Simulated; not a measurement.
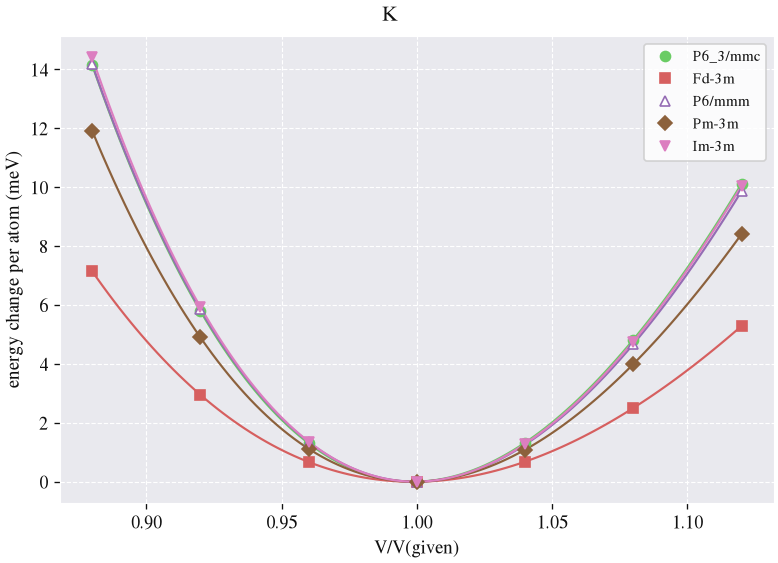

The picture above shows the energy change per atom against V/V(given), with one curve for each structure, for K. Each energy curve has its own zero, so the curves don't rank the structures.

Method: plane-wave DFT, scalar-relativistic PAW made under PBE with cores redone for the functional, no dispersion; the given relaxed cell is scaled uniformly, energy at zero smearing counts from the unscaled cell, pressure at the given Fermi-Dirac smearing is positive in compression. Level: PBE, no spin polarisation.

```csv
setting,value
wave cutoff,420 eV
smearing width,0.1 eV
```

Settings that differ: P6_3/mmc: k mesh 13×13×7; Fd-3m: k mesh 9×9×9; P6/mmm: k mesh 7×7×9; Pm-3m: k mesh 12×12×12; Im-3m: k mesh 14×14×14; V(given) differs: P6_3/mmc 74.09 Å³/atom, Fd-3m 111.83 Å³/atom, P6/mmm 74.21 Å³/atom, Pm-3m 79.28 Å³/atom, Im-3m 73.74 Å³/atom.

Tabulate the plotted points.

P6_3/mmc:
```csv
V/V(given),energy change per atom (meV)
0.88,14.16
0.92,5.80
0.96,1.30
1.00,0.00
1.04,1.33
1.08,4.82
1.12,10.12
```

Fd-3m:
```csv
V/V(given),energy change per atom (meV)
0.88,7.15
0.92,2.95
0.96,0.67
1.00,0.00
1.04,0.68
1.08,2.50
1.12,5.29
```

P6/mmm:
```csv
V/V(given),energy change per atom (meV)
0.88,14.18
0.92,5.85
0.96,1.35
1.00,0.00
1.04,1.26
1.08,4.67
1.12,9.87
```

Pm-3m:
```csv
V/V(given),energy change per atom (meV)
0.88,11.92
0.92,4.90
0.96,1.12
1.00,0.00
1.04,1.09
1.08,3.99
1.12,8.41
```

Im-3m:
```csv
V/V(given),energy change per atom (meV)
0.88,14.41
0.92,5.94
0.96,1.36
1.00,0.00
1.04,1.29
1.08,4.76
1.12,10.05
```

Cost: 35 timed runs behind this (PBE equation of state) took 3.4 to 17 s of wall time each (median 7.2 s), on one thread (processor not recorded). The program was a development build.
